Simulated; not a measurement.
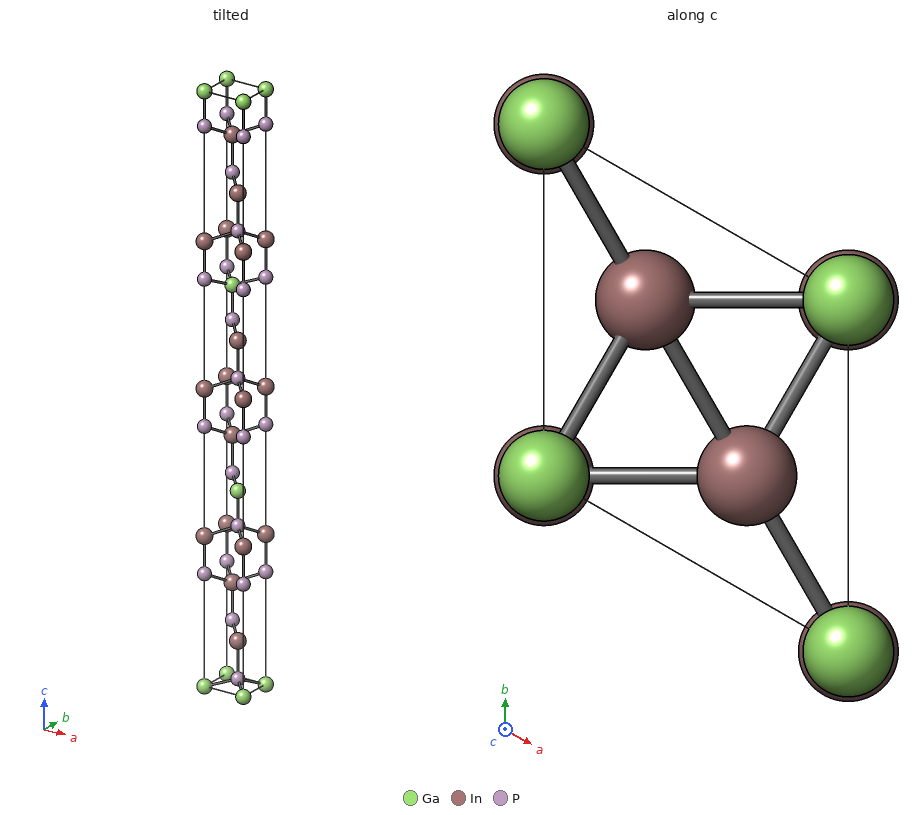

An orthographic ball-and-stick view of the structure, slightly off an axis and along the c axis. The parallelepiped is the conventional unit cell.

In3GaP4, space group R3m (No. 160), a = 4.098 Å, b = 4.098 Å, c = 40.248 Å, α = 90.00°, β = 90.00°, γ = 120.00°. Provenance: a structure type filled with these elements by a generator (whether the compound takes this form wasn't checked). Earlier steps of the study, as a rule a relaxation of our own, may have changed the cell and positions, so they can lie some per cent off the listed ones. A calculation with the program used it as input.

This one geometry was computed with an electronic-structure code (DFT, plane waves, PAW) at five levels of theory: r2SCAN, PBE0, PBE, HSE06 and PBE with spin-orbit coupling. It was relaxed beforehand with r2SCAN.

### Which level gives the highest pressure at this volume, and what does that say about its equilibrium volume?

Highest: PBE (1.8 GPa) and PBE with spin-orbit coupling (1.7 GPa), which points to the largest equilibrium volume. Lowest, with the smallest volume: r2SCAN (0.0 GPa), PBE0 (-0.2 GPa) and HSE06 (0.0 GPa). Levels within 0.5 GPa of each other can't be told apart.

### How does the band gap change with the level of theory?

PBE with spin-orbit coupling: a gap of 0.49 eV, direct; PBE: a gap of 0.52 eV, direct; r2SCAN: a gap of 0.90 eV, direct; HSE06: a gap of 1.31 eV, direct; PBE0: a gap of 1.95 eV, direct.

### Collect the results in a table.

| level | cutoff (eV) | k-mesh of the run's cell | gap (eV) | pressure (GPa) |
| --- | --- | --- | --- | --- |
| r2SCAN | 500 | 8×8×8 | 0.90 | 0.0 |
| PBE0 | 420 | 4×4×4 | 1.95 | -0.2 |
| PBE | 420 | 8×8×8 | 0.52 | 1.8 |
| HSE06 | 420 | 4×4×4 | 1.31 | 0.0 |
| PBE with spin-orbit coupling | 420 | 8×8×8 | 0.49 | 1.7 |

Gaps are taken on the k-mesh, the band path or extra points of each run.

Cost: 5 timed runs behind this (inputs of 8 atoms) needed 9.6 s to 2 min of wall time each (median 53 s), on 4 threads of Intel Xeon 6975P-C (Granite Rapids). For example: PBE band structure, 9.6 s; r2SCAN single point, 14 s; HSE06 single point, 2 min; PBE0 single point, 2 min. Launch command: `dft run input.yaml --threads 4 --pin off --max-ram 6451MiB --backend cpu --events-out ev --progress --plain --runs-dir out`. The times give a sense of scale, and aren't a controlled comparison. The hosts were shared with other jobs. The program was a development build.
